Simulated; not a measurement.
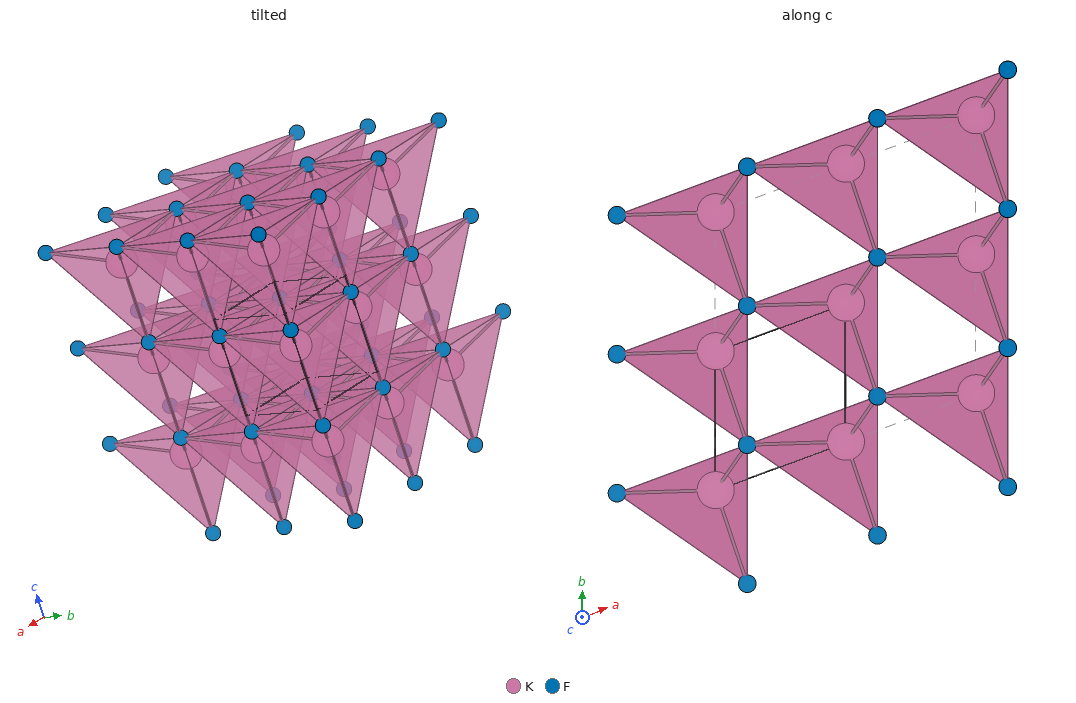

This polyhedral model is shown slightly off an axis and along the c axis. The simulation cell (solid box) is repeated to 2×2×2 cells. Some atoms of the next cells are drawn as well.

The input file of the run:
```yaml
crystal:
  lattice:
    - [0.1056761339, 2.9679860682, 2.9679860682]
    - [2.9679860682, 0.1056761339, 2.9679860682]
    - [2.9679860682, 2.9679860682, 0.1056761339]
  atoms:
    - { symbol: K, position: [0.0039156716, 0.0039156716, 0.0039156716] }
    - { symbol: F, position: [0.2460843284, 0.2460843284, 0.2460843284] }
kpoints:
  mp_grid: { grid: [6, 6, 6] }
  band_path:
    path:
      - [0.0, 0.0, 0.0]
      - [-0.5, -0.5, 0.0]
      - [-0.375, -0.375, 0.25]
      - [-0.375, 0.0, 0.375]
      - [0.0, 0.0, 0.5]
      - [-0.5, -0.25, 0.25]
    npoints: 1
hamiltonian:
  xc: hse06
scf:
  occupations: { method: fixed }
  n_extra_bands: 4
output:
  forces: true
  stress: true
  eigenvalues: true
```

The calculation used DFT, HSE06, plane waves, PAW, with plane-wave cutoff 420 eV, k-points on a 6×6×6 grid, no spin polarisation.

Question: What is the electronic character?

Answer: An insulator at this level, with a gap of 7.09 eV, indirect; the smallest direct gap is 7.31 eV.

Question: What is the pressure at this volume?

Answer: The computed pressure is 0.9 GPa (compressed: it would expand).

The cell started as a structure type filled with these elements by a generator (whether the compound takes this form wasn't checked). The cell was then strained or its atoms displaced on purpose. It was the input of a calculation with the program.

Run time: the HSE06 single point behind this (2 atoms in its input) took 29 s of wall time on 4 threads (processor not recorded). The program was a development build.
